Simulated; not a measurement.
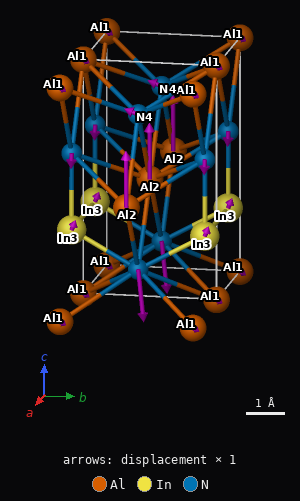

A relaxation of a crystal of Al2InN3 (built on the Y2Cu3Si-25 type type). The starting structure is drawn; purple arrows show the displacements (the part carried along by the change of the cell is left out), at their true length.

A ball-and-stick model of the cell of the calculation, reduced to other axes, repeated 2 × 1 × 1 with one cell outlined, seen slightly off an axis. Lengths and directions refer to the drawn axes.

Theory: DFT, PBEsol, plane waves, PAW.

Input file:
```yaml
crystal:
  lattice:
    - [3.57513074, 0.0, 0.0]
    - [0.0, 3.13839896, 0.0]
    - [-0.00807729, 0.0, 6.3444276]
  atoms:
    - { symbol: Al, position: [0.000102, 0.0, 0.001896] }
    - { symbol: Al, position: [0.499754, 0.0, 0.499144] }
    - { symbol: In, position: [0.999764, 0.5, 0.669184] }
    - { symbol: "N", position: [0.499811, 0.5, 0.162215] }
    - { symbol: "N", position: [0.500087, 0.5, 0.825584] }
    - { symbol: "N", position: [0.000282, 0.5, 0.341978] }
kpoints:
  mp_grid: { grid: [6, 6, 4] }
hamiltonian:
  xc: pbesol
scf:
  occupations: { method: fermi_dirac, width: 0.03 }
relax:
  f_tol: 0.01
  cell: {}
  max_steps: 120
output:
  write_density: true
  write_potential: true
  elf: true
  volumetric_format: npy
```

Launched with:
```bash
dft run input.yaml --threads 2 --pin off --max-ram 20275MiB --backend cpu --events-out ev --progress --plain --runs-dir out
```

> What did the optimiser do to the structure, and how much energy did it gain?

Over 43 accepted moves (49 points after the start) the energy falls by 10.873 eV per cell of the calculation. Largest force component: 3.9 eV/Å at the start, 0.0068 eV/Å at the end. The pressure goes from 14.21 to 0.00 GPa. The line search rejected the trial steps at points 39, 43 of the run, counted from 0. At 4 points the geometry stayed and the basis and grid were re-selected for the new cell (energy shift of 0.315 eV per cell of the calculation at most each time). Al2 moves most relative to the cell: 1.54 Å along +c. Largest moves by element: Al 1.54 Å, N 1.44 Å, In 0.29 Å. Cell: a 3.138 → 2.717 Å (−13.4 %), b 3.575 → 2.879 Å (−19.5 %), c 6.344 → 9.014 Å (+42.1 %), α 89.9° → 86.3°. Volume −1.1 %. Some distances before and after: Al2–N5 2.598 → 6.070 Å, In3–N5 2.045 → 3.480 Å, In3–N5 (another image) 2.044 → 3.382 Å, Al1–N6 2.668 → 3.674 Å. Near contacts open: In3–N5 (2.04 → 3.38 Å), In3–N5 (2.04 → 3.48 Å). The space group stays Pm (No. 6).

Run time: the PBEsol relaxation behind this (6 atoms in its input) took 2.5 min on 2 threads of AMD EPYC 7R13 (Zen 3), with a peak memory of 0.64 GiB. The host was shared, and the program was a development build.
